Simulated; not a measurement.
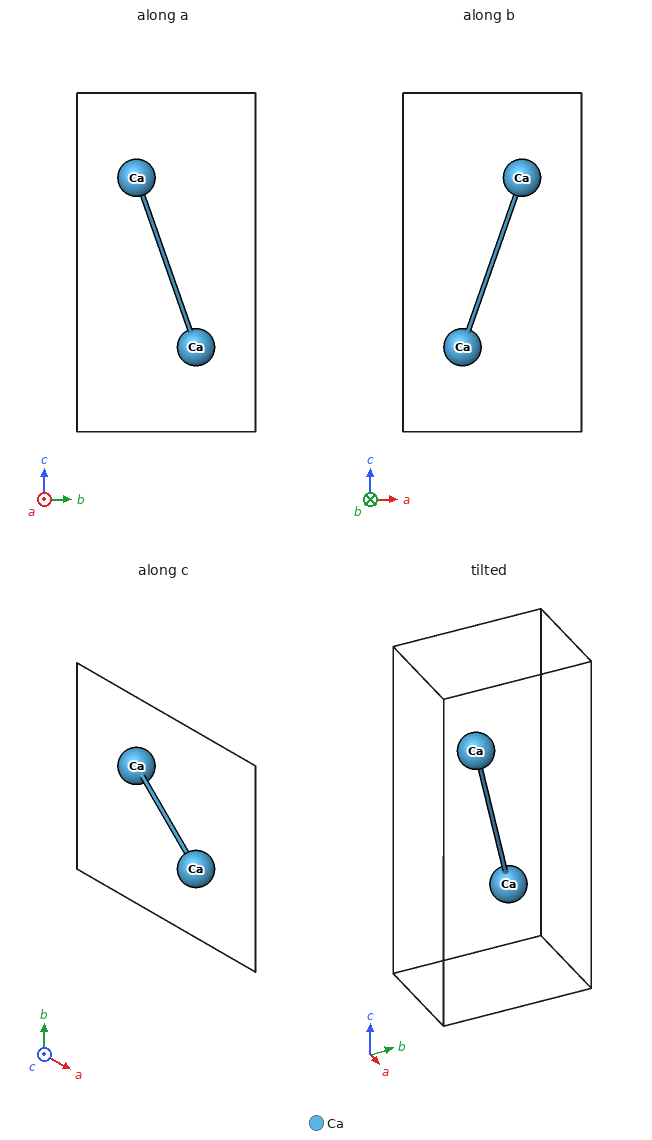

The crystal in a ball-and-stick representation, seen along the a axis, along the b axis, along the c axis and slightly off an axis. One conventional unit cell is framed, with atoms on its boundary repeated.

Lattice parameters: a = 4.008 Å, b = 4.008 Å, c = 6.588 Å, α = 90.00°, β = 90.00°, γ = 120.00°.

Question: Write down what is shown as a table of Wyckoff sites.

Answer: Space group P6_3/mmc (No. 194).
```
atom  site       x       y       z
  Ca    2c  0.3333  0.6667  0.2500
```

It goes back to a structure type filled with this element by a generator (whether the element takes this form wasn't checked). Earlier steps of the study may have refined or changed the cell and positions. An electronic-structure calculation with the program was run on it.

The PBE equation of state behind this (2 atoms in its input) took 6.3 s of wall time on one thread of Intel Xeon Platinum 8259CL (Skylake/Cascade Lake). The host was shared, so the time is rough. The program was a development build.
